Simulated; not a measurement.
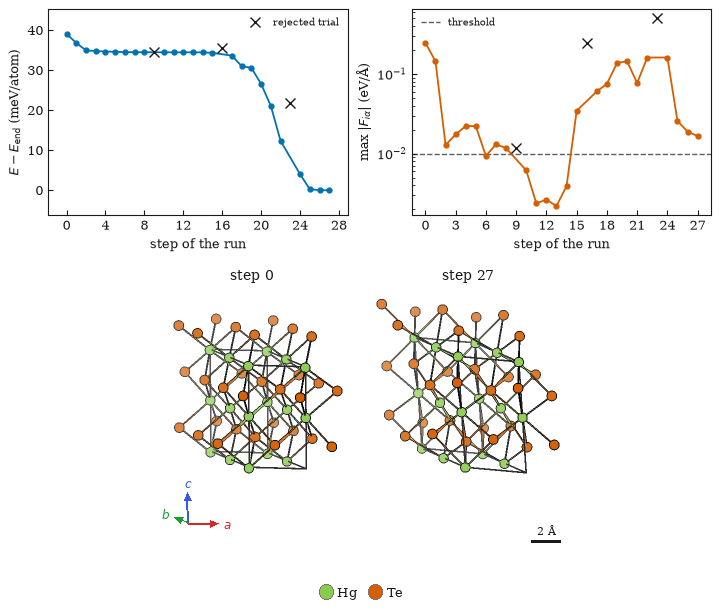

First and last geometry of a relaxation of solid HgTe (built on the NiAs type), with the history of the run. The picture is a ball-and-stick view of the cell of the calculation, seen slightly off an axis.

Case: shaken.

Level of theory: DFT, PBEsol, plane waves, PAW.

Input
```yaml
crystal:
  lattice:
    - [4.1319379822, 0.0302610252, -0.0251897324]
    - [-4.079524349, 7.1509087789, 0.0790719717]
    - [-0.044534781, 0.0549997577, 7.3493380804]
  atoms:
    - { symbol: Hg, position: [-0.0107129898, -0.0062070094, -0.0087637083] }
    - { symbol: Hg, position: [-0.0056601323, -0.0028882374, 0.4986999746] }
    - { symbol: Te, position: [0.3331074865, 0.3365356411, 0.2489062194] }
    - { symbol: Te, position: [0.6628440747, 0.1643888124, 0.7475049264] }
    - { symbol: Hg, position: [0.0003791136, 0.5038452039, -0.006947293] }
    - { symbol: Hg, position: [0.0065576967, 0.5011565909, 0.5009273506] }
    - { symbol: Te, position: [0.3350288324, 0.8284924442, 0.2481641614] }
    - { symbol: Te, position: [0.6751727508, 0.6659380414, 0.745388723] }
kpoints:
  mp_grid: { grid: [6, 6, 4] }
hamiltonian:
  xc: pbesol
scf:
  occupations: { method: fermi_dirac, width: 0.05 }
relax:
  f_tol: 0.01
  cell: {}
  max_steps: 120
```

Run as
```bash
dft run input.yaml --threads 2 --pin off --max-ram 2211MiB --backend cpu --events-out ev --progress --plain --runs-dir out
```

Question: What do the curves and the structures tell?

Answer: The run was cut off at its time limit before it had confirmed the relaxation, so the last structure need not be the relaxed one. Over 24 accepted moves (27 points after the start) the energy falls by 39.1 meV per atom. The largest force component goes from 0.25 to 0.017 eV/Å. Pressure: 0.51 GPa at the start and 0.02 GPa at the end. The line search rejected the trial steps at points 9, 16, 23 of the run, counted from 0. The largest move relative to the cell is that of Te3, 0.53 Å along [−3 −1 −2]. Largest moves by element: Te 0.53 Å, Hg 0.06 Å. The drawn cell changes as follows: a 4.132 → 4.428 Å (+7.2 %), b 8.233 → 8.312 Å (+1.0 %), c 7.350 → 8.000 Å (+8.8 %), α 88.9° → 85.9°, β 90.7° → 97.6°, γ 119.3° → 122.2°; the volume changes by +13.3 %. Near-neighbour distances that change, for instance: Hg6–Te8 2.986 → 3.617 Å, Te3–Hg6 3.006 → 3.612 Å, Hg1–Te4 3.021 → 3.621 Å, Hg1–Te7 3.025 → 3.596 Å. Bond angles that change, for instance: Hg1–Te3–Hg5 85.9° → 100.4°, Hg1–Te8–Hg5 86.8° → 100.5°, Hg2–Te4–Hg6 88.8° → 100.5°. The space group stays P1 (No. 1). Cost: 25 min on 2 threads of AMD EPYC 7R43 64-Core Processor (Zen 3), with other jobs on the host, peak memory 1.3 GiB.

```csv
step,"E − E(0), meV/atom","largest force component, eV/Å","pressure, GPa","volume, Å³/atom",note
0,0.00,0.2466,0.51,27.255,
1,-2.30,0.1436,-0.41,27.700,
2,-4.13,0.0128,0.06,27.461,
3,-4.32,0.0173,0.02,27.472,
4,-4.43,0.0222,0.04,27.459,
5,-4.49,0.0220,0.02,27.476,
6,-4.58,0.0093,0.04,27.499,
7,-4.60,0.0131,-0.04,27.546,
8,-4.61,0.0117,-0.04,27.555,
9,-4.61,0.0117,-0.04,27.554,rejected
10,-4.62,0.0061,-0.02,27.545,
11,-4.63,0.0024,0.00,27.535,
12,-4.63,0.0026,0.00,27.535,
13,-4.64,0.0022,0.00,27.537,
14,-4.64,0.0039,0.00,27.541,
15,-4.76,0.0343,0.02,27.596,
16,-3.59,0.2435,1.25,27.804,rejected
17,-5.46,0.0604,0.01,27.709,
18,-8.09,0.0749,0.31,27.956,
19,-8.51,0.1368,1.22,28.280,
20,-12.54,0.1446,-0.94,30.197,
21,-18.05,0.0767,-0.12,29.671,
22,-26.77,0.1606,0.82,29.680,
23,-17.33,0.5017,2.36,30.615,rejected
24,-35.08,0.1607,0.24,30.406,
25,-38.85,0.0256,0.08,30.880,
26,-39.07,0.0188,0.03,30.800,
27,-39.11,0.0166,0.02,30.882,
```
